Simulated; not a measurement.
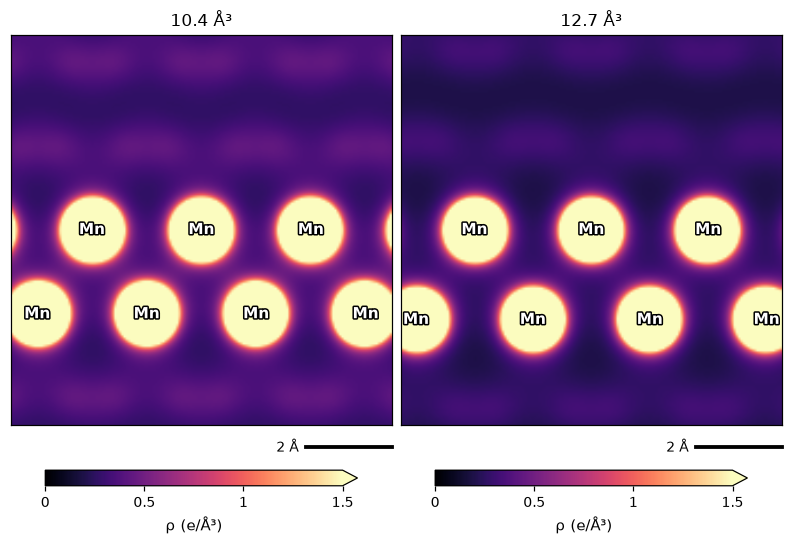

Mn. The valence pseudo-density of cells scaled evenly to different volumes (given per atom above each panel), on the (110) plane of each (indices in the axes of the cell below), at one length scale and on one colour scale.

A generated structure, not necessarily the stable one; spin-polarised.

These are results of an electronic-structure code, DFT, BLYP, plane waves (420 eV) with PAW, scalar-relativistic, not measurements.

In a PAW calculation such maps are meaningful between the atoms, not at the nuclei.

The largest cell:

```cif
data_structure
_symmetry_space_group_name_H-M 'P 1'
_symmetry_Int_Tables_number 1
_cell_length_a 4.3679
_cell_length_b 4.3679
_cell_length_c 2.7174
_cell_angle_alpha 97.771
_cell_angle_beta 97.771
_cell_angle_gamma 146.316
_cell_volume 25.43
loop_
_atom_site_label
_atom_site_type_symbol
_atom_site_fract_x
_atom_site_fract_y
_atom_site_fract_z
_atom_site_occupancy
Mn1 Mn 0.00000 0.00000 0.00000 1
Mn2 Mn 0.75000 0.25000 0.50000 1
```

| volume (Å³/atom) | Mn–Mn contact in the plane (Å) | ρ at its midpoint (e/Å³) | pressure (GPa) | 
| --- | --- | --- | --- |
| 10.44 | 2.335 | 0.474 | 21.7 | 
| 10.90 | 2.368 | ? | ? | 
| 12.72 | 2.493 | 0.359 | −18.5 | 

Q: What values belong in the row with question marks?

A: Over the known rows ln ρ falls by 1.76 per Å of Mn–Mn distance (the line through the two), which gives 0.447 e/Å³ at 2.368 Å; the calculation gives 0.447 e/Å³. For the pressure, a straight line in volume between the neighbouring rows gives 13.6 GPa; the calculation gives 9.4, lower because pressure rises ever faster on compression.

Timing: 3 timed runs behind this (BLYP equation of state; inputs of 2 atoms) took 95 s to 2.4 min of wall time each, on 2 threads of Arm Neoverse V1. The hosts were shared, so the times are rough. The program was a development build.
